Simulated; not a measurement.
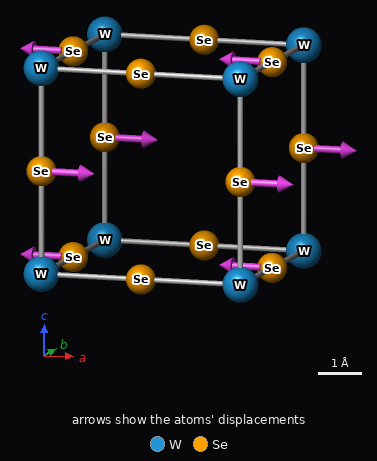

One vibrational mode of crystalline WSe$_{3}$ (a generated structure) at the zone centre. Displacements are drawn as pink arrows; their common scale and sign are arbitrary. A ball-and-stick model of the cell of the calculation, seen slightly off an axis.

Method: DFT PBEsol, scalar-relativistic, plane waves, PAW. (plane-wave cutoff 420 eV; k-point mesh 10 × 10 × 10; occupations fermi dirac; smearing width 0.15 eV; no spin polarisation)

The frequencies depend somewhat on the k-mesh and the smearing.

### Give the symmetry, activity and frequency of this mode.

This is the T₂u mode (triply degenerate; one member of the set is drawn) at 1.25 THz, optical level 2 of 3, counted from below (1 lower level is imaginary, so the structure is unstable), silent by symmetry (neither infrared- nor Raman-active). The W atoms stay at rest; atoms of one kind move against one another, with no net shift of their sublattice; the Se–W bond lengths don't change to first order, so for these it is a bending, tilting or sliding motion.

Cost: the PBEsol phonon run behind this needed 15 min on 4 threads of Intel Xeon at 2.5 GHz (Skylake/Cascade Lake), with a peak memory of 2.4 GiB. Launch command: `dft run input.yaml --threads 4 --pin off --max-ram 12288MiB --backend cpu --events-out ev --progress --plain --runs-dir out`. The host was shared with other jobs. The program was a development build.
